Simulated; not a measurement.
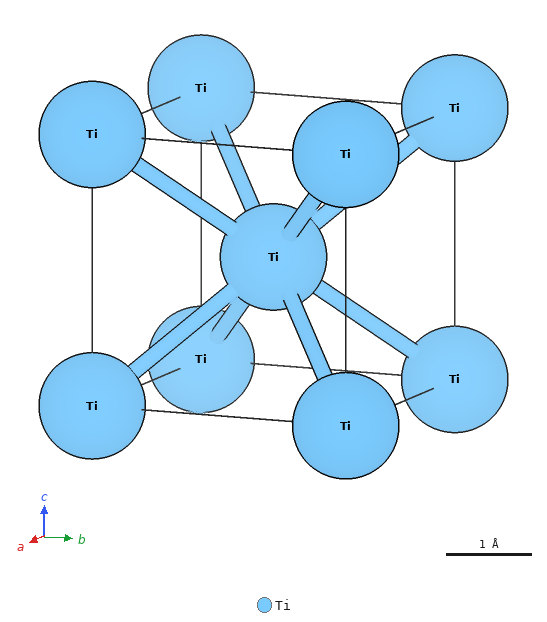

The input geometry (ball-and-stick view of the cell 2 times as large as that of the calculation, set on its symmetry axes, seen slightly off an axis).

**Band-structure calculation of Ti**

The run: band-structure calculation of Ti (1 atom in the cell). Method and program: DFT PBE, spin-orbit coupling, plane waves, PAW.

The structure was made by a generator; it need not be a known phase.

**Log**
```
scf.n_extra_bands = 20 over 12 filled bands (N_el = 12.0): the run solves 32 bands
Engine: dft, x86_64-unknown-linux-gnu
Pseudopotentials: kind: paw_fr
Pseudopotential: Ti, paw_fr, valence charge 12, recommended cutoff 420 eV (normal), Ti.paw#standard-fr
Functional definition: PBE
  parameter kappa = 0.804
  parameter beta = 0.06672455060314922
  exchange = pbe_x(kappa = kappa, mu = beta*pi^2/3)
  correlation = pbe_c(beta = beta)
non-collinear run that drives no moment, with spin-orbit: no starting moment large enough to seed its density (crystal.atoms[].spin), no starting occupations that ask for one, no magnetisation constraint and no magnetic field, so the semilocal B_xc is pinned to zero
Crystal: 1 atoms, lattice volume = 17.254 Å³
Basis set: ecut = 600 eV, 603 PW (Γ), exchange–correlation on 54×54×54 points (8 copies of the dense FFT grid, shifted against one another)
Bands: 32, of which v1, the nominal top of the filled ones, is band 12 counted from 1 (11 counted from 0)
Symmetry: 48 space group operations + 48 with time reversal
Magnetic group: BNS 229.141 (UNI 1643), of the structure as read, at distance tolerance 2.6e-5 Å
k-points: 195 of 5832
Projection manifold: j_resolved (fully-relativistic pseudo-atomic orbitals)
Non-local potential: Ti, projectors of the file, l = 0: 3, l = 1: 4, l = 2: 6, l = 3: 2
PAW form: soft (Blöchl's): semilocal exchange-correlation on the pseudo side does not see the compensation charge
PAW one-centre angular grid: Ti, 590 points (default); XC on 96 Gauss nodes
Initial density: read from a saved state, or passed on in memory by an earlier SCF of this step, an earlier step, the calling program or the single point that the run made first
Stability of the state it starts from, as read at its close in the noncollinear treatment: not read negative (Ritz values of 1 − χ₀K, real part plus size of imaginary part, from 0.95 to 1.1, by its mixing steps under the symmetry group of the SCF that read it)
Initial wavefunctions: pseudopotential atomic-orbital guess
Functional: x = pbe(κ = 0.804, μ = 0.2195149727645171), c = pbe(β = 0.06672455060314922)
iter 1 solved again at ethr=1.01e-8 eV; its pass at ethr=3.10e-3 eV (dr2=1.21e-6 eV) is discarded
SCF iter   1: F=—  HF=-2499.628404 eV  |F-HF|=—  |Δ(HF+E_count)|=         —  Δρ=1.90e-6  dr2=4.18e-10  dr2_m=0.00e0 (ungated)  ethr=1.01e-8  |M|=0.00e0 ∫|m|=0.00e0 μB  |m|>n=0.0e0 m-floor=0.0e0 τ_xc=0.0e0  β_m=0.30  ⟨swp⟩=3.4  Hψ=21623  notcnv=0  defer=2
preconditioner: auto → none  [metal: Δε(μ)=0.013 eV  Ē_g=13.327 eV  σ=0.050 eV  W_gap=0.15  n_scr=0 (ndim 8)  ℏωp=17.9 eV  f_vac=0.000  D(μ)=2.22/eV (n_scr^D=42)]
SCF iter   2: F=-2499.628404 eV  HF=-2499.628404 eV  |F-HF|=5.50e-11  |Δ(HF+E_count)|=   7.79e-8  Δρ=7.43e-7  dr2=4.47e-11  dr2_m=0.00e0 (ungated)  ethr=3.49e-12  |M|=0.00e0 ∫|m|=0.00e0 μB  |m|>n=0.0e0 m-floor=0.0e0 τ_xc=0.0e0  ⟨swp⟩=4.5  Hψ=8832  notcnv=0
SCF 1 converged in 2 iterations: F = -2499.628404 eV  dr2 = 4.47e-11
  greatest PAW one-centre occupation: 0.999 electrons in one spin orbital (limit 2), on the Ti atom at site 0 (counted from 0), in its partial waves of l = 0
NSCF: frozen V_eff on 62 k-points
NSCF: frozen V_eff on 560 k-points
SCF converged after 2 iterations
Magnetization: |M| = 0.0000 μB,  M = (+0.0000, +0.0000, +0.0000) μB
Absolute magnetization: 0.0000 μB (∫|m|)
  site 0: m = (+0.0000, +0.0000, +0.0000) μB, |m| = 0.0000 μB  (R = 1.16 Å)
Free energy (F): -2499.628404 eV
Harris-Foulkes:  -2499.628404 eV  (|F-HF|=5.50e-11)
Internal energy: -2499.625632 eV  (E = F + TS)
E sigma→0 (E₀):  -2499.627018 eV
Entropy (-TS):   -0.002773 eV (-2.773 meV/atom)
Fermi energy:    13.228267 eV
--- Per-component energies (eV) ---
  E_band       = -155.460235
  E_kinetic    = 272.802739
  E_local      = -809.684000  (includes V_loc(G=0)·N_el)
  E_nonlocal   = 8.400705
  E_hartree    = 333.113636
  E_xc         = -97.471440
  E_vxc        = -121.947625  (∫ρ·V_xc dr)
  E_paw        = -1047.873925  (= ΣΔE_a)
  E_vpaw       = -171.259159  (= ΣTr[D̂ρ^β])
  E_aug_tail   = -0.000000  (compensation charges beyond the density's cutoff)
  E_ewald      = -1158.913346
  E_smearing   = -0.002773  (= −TS)
  E_closure    = 0.000000  (closes the sum)
  Σ components = -2499.628404   (vs F -2499.628404, Δ=0.00e0)
--- Forces (eV/Å), atoms counted from 1 ---
  atom   1  Ti     0.00000000    -0.00000000     0.00000000
  max |Σ_I F_I| component: 3.37e-29 eV/Å
--- Stress (GPa, compression-positive) ---
        0.000298      -0.000000      -0.000000
       -0.000000       0.000298      -0.000000
        0.000000      -0.000000       0.000298
  P = ⅓ Tr σ = 0.0003 GPa (0.003 kbar)
--- Band table (eV; the first three rows and the last of 195) ---
  k-point 0: bands = ["-43.2518", "-43.2518", "-19.5656", "-19.5656", "-18.8960", "-18.8960", "-18.8960", "-18.8960", "7.2861", "7.2861", "14.2133", "14.2133", "14.2133", "14.2133", "14.2409", "14.2409", "15.9987", "15.9987", "15.9987", "15.9987", "30.6921", "30.6921", "30.6923", "30.6923", "30.6923", "30.6923", "36.6266", "36.6266", "36.6266", "36.6266", "40.1021", "40.1021"]
  k-point 1: bands = ["-43.2478", "-43.2478", "-19.5749", "-19.5749", "-18.9121", "-18.9121", "-18.8991", "-18.8991", "7.3925", "7.3925", "14.1710", "14.1710", "14.2099", "14.2099", "14.3020", "14.3020", "15.9403", "15.9403", "16.0015", "16.0015", "30.5256", "30.5256", "30.6827", "30.6827", "30.7918", "30.7918", "36.1986", "36.1986", "36.7910", "36.7910", "38.7430", "38.7430"]
  k-point 2: bands = ["-43.2361", "-43.2361", "-19.6027", "-19.6027", "-18.9571", "-18.9571", "-18.9079", "-18.9079", "7.7041", "7.7041", "14.0344", "14.0344", "14.1521", "14.1521", "14.5294", "14.5294", "15.8066", "15.8066", "16.0122", "16.0122", "29.9997", "29.9997", "30.5661", "30.5661", "31.0705", "31.0705", "35.5636", "35.5636", "36.8251", "36.8251", "37.2601", "37.2601"]
  k-point 194: bands = ["-43.0206", "-43.0206", "-20.0221", "-20.0221", "-19.3776", "-19.3776", "-19.3776", "-19.3776", "11.0973", "11.0973", "11.0973", "11.0973", "17.1721", "17.1721", "17.1721", "17.1721", "17.2096", "17.2096", "21.5441", "21.5441", "21.6980", "21.6980", "21.6980", "21.6980", "28.0764", "28.0764", "28.0764", "28.0764", "31.0866", "31.0866", "40.8680", "40.8680"]
--- Löwdin populations: 1 site ---
  site symbol       q [e]
     0     Ti     11.8729
  spilling = 0.010591 (of n_electrons = 12.000000)
--- Bader charges: 1 site ---
  site symbol  charge [e]  shift [e]  m_x [muB]  m_y [muB]  m_z [muB]
     0     Ti      0.0000     0.0000     0.0000     0.0000     0.0000
  estimated error of the sums over rays = 4.0e-7 e
```

**File bader_charges.tsv**
```
# site	symbol	x_ang	y_ang	z_ang	partial_charge_e	electrons	volume_ang3	relative_density_drop	shared_charge_e	partial_wave_shift_e	spin_moment_x_mub	spin_moment_y_mub	spin_moment_z_mub
# quadrature_error_electrons = 4.0e-7
0	Ti	0.0000	0.0000	0.0000	0.00000	22.00000	17.25	-	0.00000	0.00000	0.00000	0.00000	0.00000
```

**File populations.tsv**
```
# site	symbol	l	j	q
# orbitals = lowdin
# n_electrons = 12.000000
# spilling = 0.010591
0	Ti	0_3S	0.5	1.923139
0	Ti	0_4S	0.5	0.905889
0	Ti	1_3P	0.5	1.995872
0	Ti	1_3P	1.5	3.991404
0	Ti	2_3D	1.5	1.231461
0	Ti	2_3D	2.5	1.825144
```

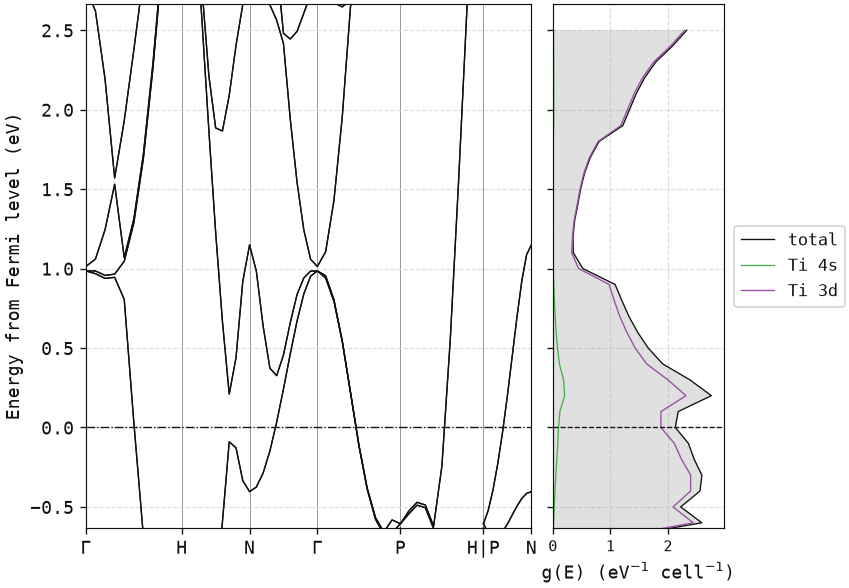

Band structure along Γ–H–N–Γ–P–H|P–N and density of states (projected on Löwdin-orthogonalised atomic shells), with energies from the Fermi level. Bands cross the Fermi level: a metal at this level of theory.

This output came from the following input.

**The input**
```yaml
crystal:
  lattice:
    - [-1.6278457574, 1.6278457574, 1.6278457574]
    - [1.6278457574, -1.6278457574, 1.6278457574]
    - [1.6278457574, 1.6278457574, -1.6278457574]
  atoms:
    - { symbol: Ti, position: [0.0, 0.0, 0.0] }
basis:
  ecutwfc: 600
  ecutrho_ratio: 5
kpoints:
  mp_grid: { grid: [18, 18, 18] }
  band_path:
    path:
      - [[0.0, 0.0, 0.0], [0.5, -0.5, 0.5], [0.0, 0.0, 0.5], [0.0, 0.0, 0.0], [0.25, 0.25, 0.25], [0.5, -0.5, 0.5]]
      - [[0.25, 0.25, 0.25], [0.0, 0.0, 0.5]]
    npoints: 10
hamiltonian:
  xc: pbe
scf:
  occupations: { method: gaussian, width: 0.05 }
  n_extra_bands: 20
output:
  forces: true
  stress: true
  eigenvalues: true
  populations: true
  dos: { projected: true, de: 0.02, nscf_kmesh: { grid: [27, 27, 27] } }
  bader: true
magnetization:
  noncollinear: true
  spin_orbit: true
checkpoint:
  read: start.run
  write: ck
  compress: false
  write_wavefunctions: false
  write_every: 100000
```

**Results in brief**

| quantity | value |
| --- | --- |
| outcome | converged |
| space group (tolerance 0.01 Å) | Im-3m (229) |
| electrons treated | 12 |
| free energy | −2499.6284 eV |
| Fermi energy | 13.228 eV |
| gap on the k-point mesh | none (metallic) |
| net moment of the cell | 0.00 μB |
| integrated absolute moment | 0.00 μB |
| pressure | 0.00 GPa |
| largest force (length of the vector) | under 0.001 eV/Å |
| hardware | 4 threads of an x86-64 CPU, shared host |
| wall time | 11 s (CPU time 43 s) |
| peak memory | 0.87 GiB |
